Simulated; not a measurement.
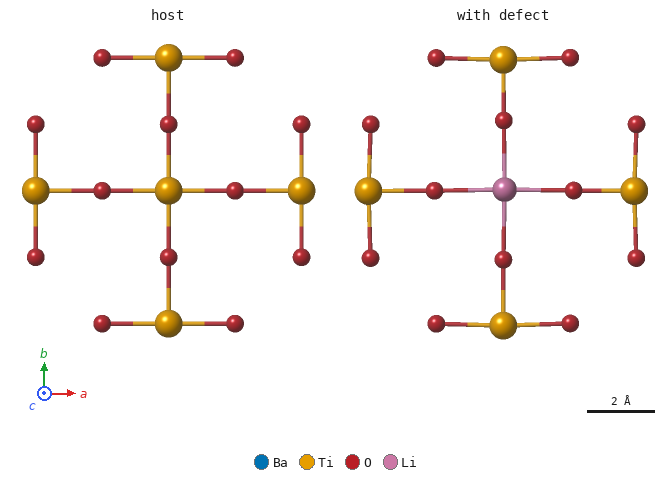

Left: perfect BaTiO₃. Right: the same region with one point defect, after relaxing the atoms in a supercell of 40 sites. The picture is a ball-and-stick view of the atoms within 4.6 Å of one point, in a slice 3.4 Å thick across the line of sight, seen along the c axis.

Method: DFT, PBEsol, PAW, plane waves. (plane-wave cutoff 420 eV; k-point mesh 1 × 1 × 1; mesh shifted by (0.25, 0.25, 0.25); collinear spin) Fermi-Dirac smearing of 0.01 eV. The axes drawn are those of the host's conventional cell.

**Which defect is it?**

A titanium atom is replaced by lithium.

The charge state of the cell is 0.

**What does the relaxation do around it?**

In the host the Ti atom has 6 O at 1.99 Å; the Li atom ends with 6 O at 2.06 to 2.10 Å. Of the host's atoms, an oxygen atom moves furthest from its site, by 0.12 Å. The Li atom itself moves about 0.06 Å from where it was put, the exact value depending on how a shift of the host is counted. The cell's net moment is 3.00 μB.

Limits of the set-up: the periodic images lie only 7.9 Å apart, so the values are limited by the cell's size.

Run time: the PBEsol relaxation behind this (40 atoms in its input) took 72 s of wall time on 8 threads of AMD EPYC 9R45. Command: `dft run in.yaml --threads 8 --pin off --max-ram 13300MiB --runs-dir r --events-out ev --progress --plain`. The machine was shared with other jobs. The program was a development build.
